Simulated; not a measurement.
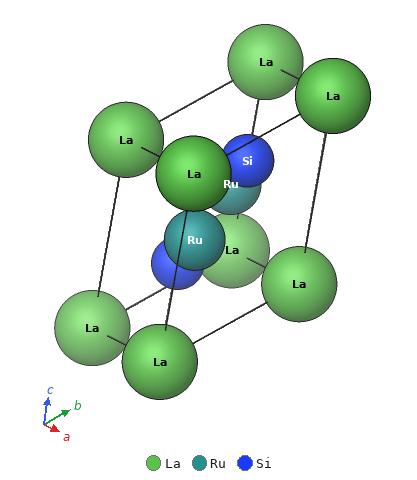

Drawn in the spheres-only manner and seen slightly off an axis. The edges of the simulation cell are marked.

```yaml
crystal:
  lattice:
    - [0.00000, 4.23113, 0.00000]
    - [4.23113, 0.00000, 0.00000]
    - [2.11556, 2.11556, -4.92563]
  atoms:
    - { symbol: La, position: [0.00000, 0.00000, 0.00000] }
    - { symbol: Ru, position: [0.75000, 0.25000, 0.50000] }
    - { symbol: Ru, position: [0.25000, 0.75000, 0.50000] }
    - { symbol: Si, position: [0.37100, 0.37100, 0.25800] }
    - { symbol: Si, position: [0.62900, 0.62900, 0.74200] }
```

Theory: DFT, PAW plane waves, r2SCAN. Numerical settings: wavefunction cutoff 500 eV, Brillouin-zone sampling on a 7×7×7 mesh, Gaussian smearing of 0.015 eV, no spin polarisation.

Question: List the Bader charges.

Answer: La +1.57 e; Si +0.07 e; Ru -0.86 e.

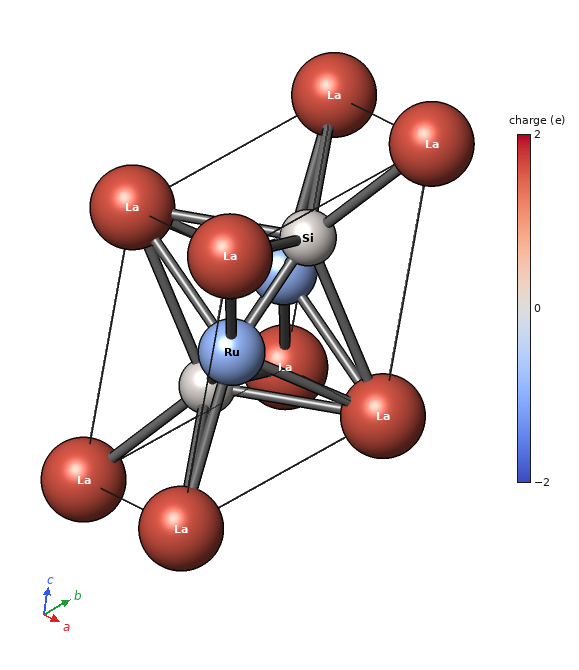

The atoms coloured by those charges.

Shown is a generated cell, made by putting these elements into a known structure type (the compound may or may not exist in this form), as it stood before any relaxation. An electronic-structure calculation with the program was run on it.

At this level of theory the cell isn't at rest (force components up to 1.4 eV/Å), so its distances can differ from those at equilibrium, the more so the softer the solid.

Time and hardware: the run behind this (5 atoms in its input) took 56 s of wall time on one thread (processor not recorded). The program was a development build.
